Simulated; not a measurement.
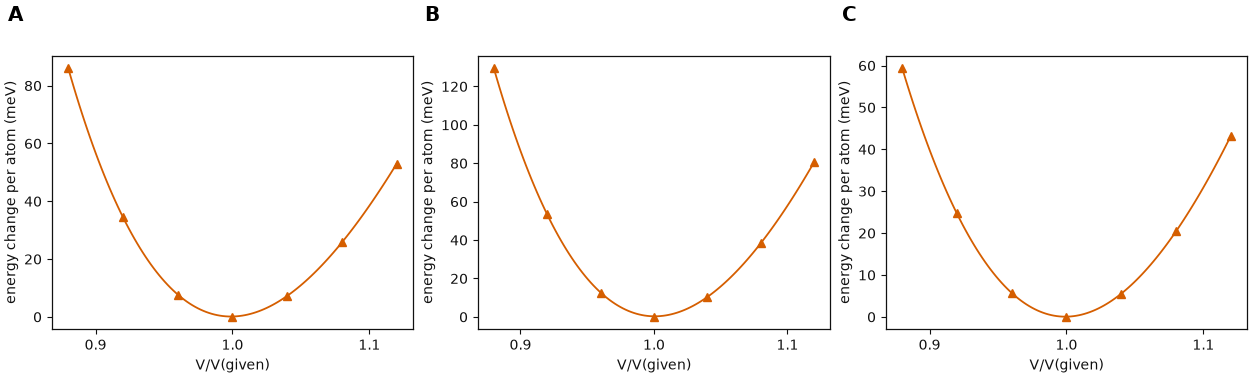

Each panel shows the energy change per atom against V/V(given) for one of these solids: Co, Fm-3m (No. 225), 11.1 Å³/atom; Gd, P6_3/mmc (No. 194), 34.9 Å³/atom; Pd, Fd-3m (No. 227), 25.3 Å³/atom.

Computed with an electronic-structure code: plane-wave DFT, scalar-relativistic PAW made under PBE with cores redone for the functional, no dispersion; the given relaxed cell is scaled uniformly, energy at zero smearing counts from the unscaled cell, pressure at the given Fermi-Dirac smearing is positive in compression. Level: revPBE, spin-polarised. The state reached is ferromagnetic.

**Which panel belongs to which solid?**

A is Pd (energy change per atom from 0.00 meV to 86.00 meV, V0 25.26 Å³/atom, B0 58.5 GPa); B is Co (energy change per atom from 0 meV to 129 meV, V0 11.14 Å³/atom, B0 201 GPa); C is Gd (energy change per atom from 0.00 meV to 59.36 meV, V0 34.85 Å³/atom, B0 32 GPa).

For Co, limits of the calculation: search for a lower magnetic state is off.

For Gd, limits of the calculation: open f shell: the state may not be the lowest.

For Pd, limits of the calculation: search for a lower magnetic state is off.

Run times: 21 timed runs behind this (revPBE equation of state) took 3.2 to 12 s of wall time each (median 4.5 s), on 2 to 4 threads (processor not recorded). The program was a development build.
